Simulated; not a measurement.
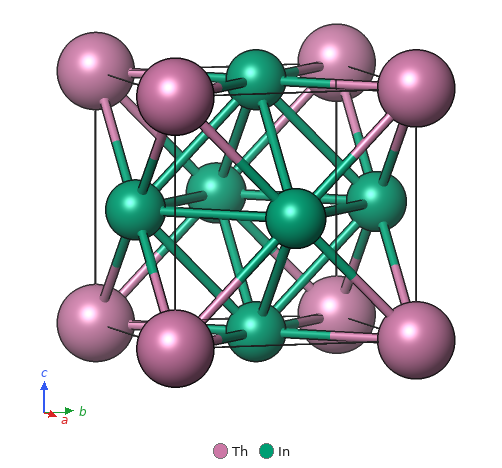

View slightly off an axis, drawn as a ball-and-stick model. The edges of the unit cell are marked.

Size of the cell: a = 4.92 Å, b = 4.87 Å, c = 4.87 Å, α = 90.00°, β = 90.00°, γ = 90.00°.

Connected in the drawing: In–In up to 3.46 Å, In–Th up to 3.87 Å (cut-off distances).

> Formula?

ThIn3. The cell holds 1 Th, 3 In, counting shared atoms by their share.

> Name the symmetric structure of which this is a distorted version.

Strictly the space group is P4/mmm (No. 123, within 0.01 Å). It is a distorted form of a primitive cubic structure, space group Pm-3m (No. 221) within 0.25 Å: Cu₃Au (L1₂) type.

It derives from a structure type known for this compound. The cell was then strained or its atoms displaced on purpose. The program was used for an electronic-structure calculation on it.

At this level of theory the cell isn't at rest (stretched, at -5 GPa), so its distances can differ from those at equilibrium, the more so the softer the solid.

Time and hardware: the PBE single point with spin-orbit coupling behind this (4 atoms in its input) took 35 s on 4 threads of Arm Neoverse V2, with a peak memory of 1.4 GiB. The host was shared, and the program was a development build.
